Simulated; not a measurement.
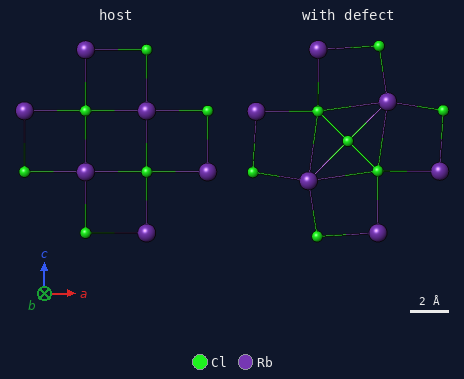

Left: perfect RbCl. Right: the same region with one point defect, after relaxing the atoms in a supercell of 64 sites. Style: ball-and-stick. Shown: the atoms within 5.4 Å of one point, in a slice 3.4 Å thick across the line of sight, along the b axis.

Method: DFT, PBEsol, PAW, plane waves. Settings: plane-wave cutoff 420 eV; k-point mesh 1 × 1 × 1; mesh shifted by (0.25, 0.25, 0.25); no spin polarisation. Fermi-Dirac smearing of 0.01 eV. A uniform background neutralises the charged cell. The axes drawn are those of the host's conventional cell.

What kind of defect was made?

An extra chlorine atom is put between the host's atoms (an interstitial).

The charge state of the cell is +1.

How does the lattice respond?

The Cl atom starts at a place that has, in the undisturbed host, about 2 Cl at 2.31 to 2.32 Å, 2 Rb at 2.31 Å around it and ends with 2 Cl at 2.27 Å. Of the host's atoms, a rubidium atom moves furthest from its site, by 0.68 Å.

Limits of the set-up: the cell is charged, on a uniform background, and energies carry no finite-size correction.

The PBEsol relaxation behind this (65 atoms in its input) needed 10 s of wall time on one NVIDIA GB300 GPU, with 8 threads of Arm Neoverse V2. Launch command: `dft run in.yaml --threads 8 --pin off --max-ram 118750MiB --runs-dir r --events-out ev --progress --plain --backend cuda --devices 0,`. The machine was shared with other jobs. The program was a development build.
